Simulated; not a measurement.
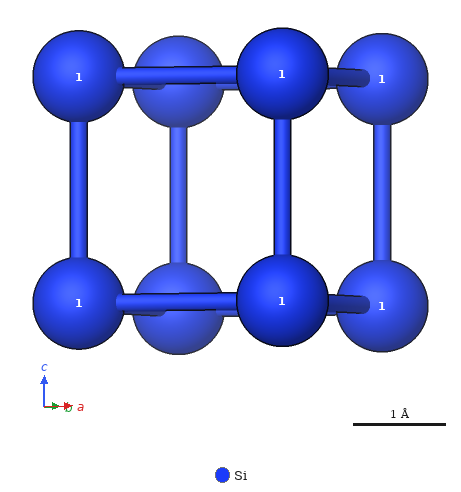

The input geometry (ball-and-stick view of the cell of the calculation, seen at an oblique angle; atoms are numbered from 1 in the order of the input). Near neighbours in the crystal (not all of them lie inside the picture): Si has 6 Si at 2.47 Å.

# Si: single-point calculation

- system: Si (1 atom in the cell)
- method: DFT, RPBE, plane waves (420 eV) with PAW, scalar-relativistic, no spin polarisation

It belongs to a series of runs on one base structure; here: volume × 0.92. Figures and captions count atoms from 1; the log counts them from 0 in places.

### Output
```
Engine: dft, aarch64-unknown-linux-gnu
Pseudopotentials: kind: paw
Pseudopotential: Si, paw, valence charge 4, recommended cutoff 420 eV (normal), [file]
Functional definition: RPBE
  parameter kappa = 0.804
  parameter beta = 0.06672455060314922
  exchange = rpbe_x(kappa = kappa, mu = beta*pi^2/3)
  correlation = pbe_c(beta = beta)
Crystal: 1 atoms, lattice volume = 15.107 Å³
Basis set: ecut = 420 eV, 305 PW (Γ)
Bands: 6, of which v1, the nominal top of the filled ones, is band 2 counted from 1 (1 counted from 0)
Symmetry: 48 space group operations
Space group: Pm-3m (ITA 221), of the structure as read, at distance tolerance 2.5e-5 Å
k-points: 120 of 2744
Non-local potential: Si, projectors of the file, l = 0: 2, l = 1: 2, l = 2: 2
PAW form: soft (Blöchl's): semilocal exchange-correlation on the pseudo side does not see the compensation charge
PAW frozen core: Si, regenerated for the run's functional, and the local potential with it (the file was generated under x = pbe(κ = 0.804, μ = 0.2195149727645171), c = pbe(β = 0.06672455060314922))
PAW one-centre angular grid: Si, 110 points (default); XC on 64 Gauss nodes
Initial density: superposition of atomic densities (neutral atoms: chi_scale 0, normalization atom), corrected by the library's trained network
Initial wavefunctions: pseudopotential atomic-orbital guess
Functional: x = rpbe, c = pbe(β = 0.06672455060314922)
SCF iter   1: F=—  HF=-638.492555 eV  |F-HF|=—  |Δ(HF+E_count)|=         —  Δρ=2.02e-3  dr2=6.52e-4  ethr=1.77e-3  ⟨swp⟩=5.2  Hψ=6788  notcnv=0
preconditioner: auto → none  [metal: Δε(μ)=0.186 eV  Ē_g=14.020 eV  σ=0.100 eV  W_gap=0.43  n_scr=0 (ndim 8)  ℏωp=19.1 eV  f_vac=0.000  D(μ)=0.34/eV (n_scr^D=0)]
SCF iter   2: F=—  HF=-638.492492 eV  |F-HF|=—  |Δ(HF+E_count)|=   6.33e-5  Δρ=9.40e-4  dr2=1.36e-4  ethr=1.63e-5  ⟨swp⟩=1.8  Hψ=1807  notcnv=0
SCF iter   3: F=—  HF=-638.492498 eV  |F-HF|=—  |Δ(HF+E_count)|=   6.34e-6  Δρ=8.55e-5  dr2=1.00e-6  ethr=3.39e-6  ⟨swp⟩=2.2  Hψ=965  notcnv=0
SCF iter   4: F=—  HF=-638.492500 eV  |F-HF|=—  |Δ(HF+E_count)|=   2.00e-6  Δρ=2.06e-5  dr2=4.50e-8  ethr=2.51e-8  ⟨swp⟩=2.3  Hψ=970  notcnv=0
iter 5 did not close the SCF: its close was put off for the readings that it lacked (scf_convergence_deferred on its scf_iter line)
SCF iter   5: F=-638.492500 eV  HF=-638.492500 eV  |F-HF|=1.11e-9  |Δ(HF+E_count)|=   7.71e-8  Δρ=5.22e-6  dr2=4.58e-9  ethr=1.13e-9  ⟨swp⟩=2.3  Hψ=980  notcnv=0
SCF iter   6: F=-638.492500 eV  HF=-638.492500 eV  |F-HF|=1.02e-12  |Δ(HF+E_count)|=   1.64e-9  Δρ=5.50e-7  dr2=5.31e-11  ethr=1.15e-10  ⟨swp⟩=4.3  Hψ=2878  notcnv=0
SCF 1 converged in 6 iterations: F = -638.492500 eV  dr2 = 5.31e-11
  greatest PAW one-centre occupation: 0.662 electrons in one spin orbital (limit 2), on the Si atom at site 0 (counted from 0), in its partial waves of l = 0
SCF converged after 6 iterations
Free energy (F): -638.492500 eV
Harris-Foulkes:  -638.492500 eV  (|F-HF|=1.02e-12)
Internal energy: -638.480580 eV  (E = F + TS)
E sigma→0 (E₀):  -638.486540 eV
Entropy (-TS):   -0.011920 eV (-11.920 meV/atom)
Fermi energy:    9.857173 eV
--- Per-component energies (eV) ---
  E_band       = 17.157288
  E_kinetic    = 41.595787
  E_local      = -3.263666  (includes V_loc(G=0)·N_el)
  E_nonlocal   = 25.420979
  E_hartree    = 1.554177
  E_xc         = -56.101912
  E_vxc        = -47.773621  (∫ρ·V_xc dr)
  E_paw        = -515.445850  (= ΣΔE_a)
  E_vpaw       = -1.930568  (= ΣTr[D̂ρ^β])
  E_aug_tail   = 0.000007  (compensation charges beyond the density's cutoff)
  E_ewald      = -132.216119
  E_core_change = -0.023983  (= ΣΔE_core)
  E_smearing   = -0.011920  (= −TS)
  E_closure    = 0.000000  (closes the sum)
  Σ components = -638.492500   (vs F -638.492500, Δ=0.00e0)
--- Stress (GPa, compression-positive) ---
       10.394288       0.000000       0.000000
        0.000000      10.394288       0.000000
        0.000000       0.000000      10.394288
  P = ⅓ Tr σ = 10.3943 GPa (103.943 kbar)
--- Band table (eV; the first three rows and the last of 120) ---
  k-point 0: bands = ["-4.0455", "17.2068", "17.2068", "17.9514", "17.9514", "17.9514"]
  k-point 1: bands = ["-3.9262", "15.0016", "17.3037", "18.0507", "18.0507", "19.9752"]
  k-point 2: bands = ["-3.5692", "12.4673", "17.5880", "18.3473", "18.3473", "21.9061"]
  k-point 119: bands = ["10.3867", "10.3867", "10.3867", "14.4266", "14.7412", "14.7412"]
```

The run was set up as follows.

### The input
```yaml
crystal:
  lattice:
    - [2.4720784793, 0.0, 0.0]
    - [0.0, 2.4720784793, 0.0]
    - [0.0, 0.0, 2.4720784793]
  atoms:
    - { symbol: Si, position: [0.0, 0.0, 0.0] }
hamiltonian:
  xc: rpbe
  pseudopotentials:
    kind: paw
    paw:
      Si: "pseudopotentials/Si.paw"
basis:
  ecutwfc: 420
  fft_grid_basis: typed
kpoints:
  mp_grid: { grid: [14, 14, 14], shift: [0, 0, 0] }
magnetization:
  spin_polarized: false
scf:
  occupations: { method: fermi_dirac, width: 0.1 }
  lower_state_search: "off"
output:
  stress: true
  write_density: true
  write_potential: true
  elf: true
  volumetric_format: npy
```

### Results in brief

| quantity | value |
| --- | --- |
| outcome | converged |
| space group (tolerance 0.01 Å) | Pm-3m (221) |
| electrons treated | 4 |
| free energy | −638.4925 eV |
| Fermi energy | 9.857 eV |
| pressure | 10.39 GPa |
| hardware | 2 threads of an Arm (aarch64) CPU, shared host |
| wall time | 0.74 s (CPU time 1.1 s) |
| peak memory | 0.32 GiB |

The cell is under a pressure of 10.4 GPa at this level, so it is not at its volume of zero pressure.
